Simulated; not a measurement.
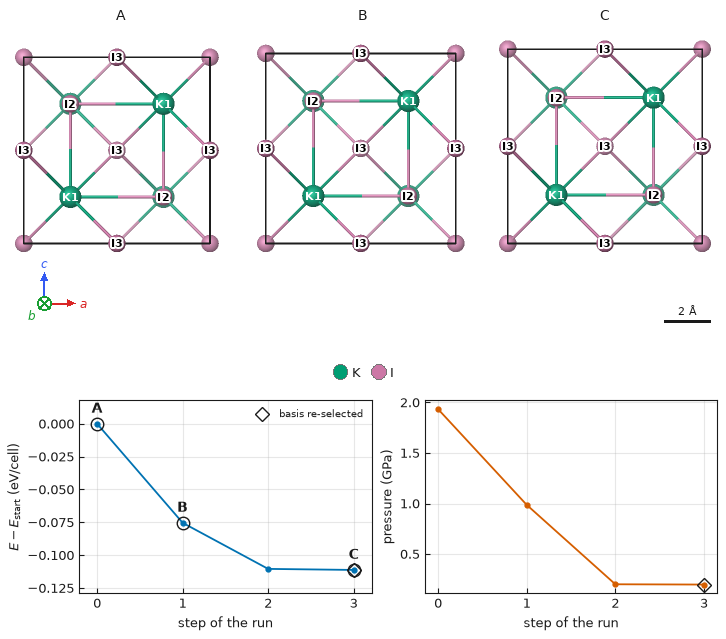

Frames of a relaxation of crystalline KI₂ (a generated structure, set up in F-43m) (coarse preliminary run), marked on the history of the run. The picture is a ball-and-stick view of the conventional cell (4 times the calculation's cell), seen along the b axis. Lengths and directions refer to the drawn axes.

Method: DFT PBE, scalar-relativistic, plane waves, PAW. (plane-wave cutoff 420 eV; k-point mesh 4 × 4 × 4; occupations gaussian; smearing width 0.1 eV; no spin polarisation; cell and atoms relaxed; force threshold 0.04 eV/Å; at most 70 steps)

Q: Describe the path.

A: After 2 accepted moves (3 points after the start) the energy has fallen by 0.111 eV per cell of the calculation. All forces vanish by symmetry, so only the cell relaxes. The pressure goes from 1.93 to 0.20 GPa. At 1 point the geometry stayed and the basis and grid were re-selected for the new cell (energy shift of 0.8 meV per cell of the calculation at most each time). No atom moves by more than 0.005 Å relative to the cell. Cell: a = b = c 8.134 → 8.491 Å (+4.4 %). Volume +13.8 %. Some distances before and after: K1–I2 4.067 → 4.246 Å, K1–I3 3.522 → 3.677 Å. The space group stays F-43m (No. 216). Energy changes below include the shifts from bases selected anew. From step 0 to 1: volume +6.3 %, energy −75.4 meV per cell of the calculation. From step 1 to 3: volume +7.0 %, energy −35.9 meV per cell of the calculation.

| step | E − E(0), meV/atom | pressure, GPa | volume, Å³/atom | note |
| --- | --- | --- | --- | --- |
| 0 | 0.00 | 1.93 | 44.851 |  |
| 1 | -25.12 | 0.99 | 47.675 |  |
| 2 | -36.81 | 0.20 | 51.019 |  |
| 3 | -37.07 | 0.20 | 51.019 | same geometry, new basis |

Limits of the set-up: an odd number of electrons was run without spin polarisation, which fails if the electron would localise.

The PBE cell relaxation behind this (3 atoms in its input) took 13 s on one thread of Arm Neoverse V1, with a peak memory of 0.37 GiB. Command: `dft run input.yaml --threads 1 --pin off --max-ram 2560MiB --backend cpu --events-out ev --progress --plain --runs-dir out`. The host was shared, so the time is rough. The program was a development build.
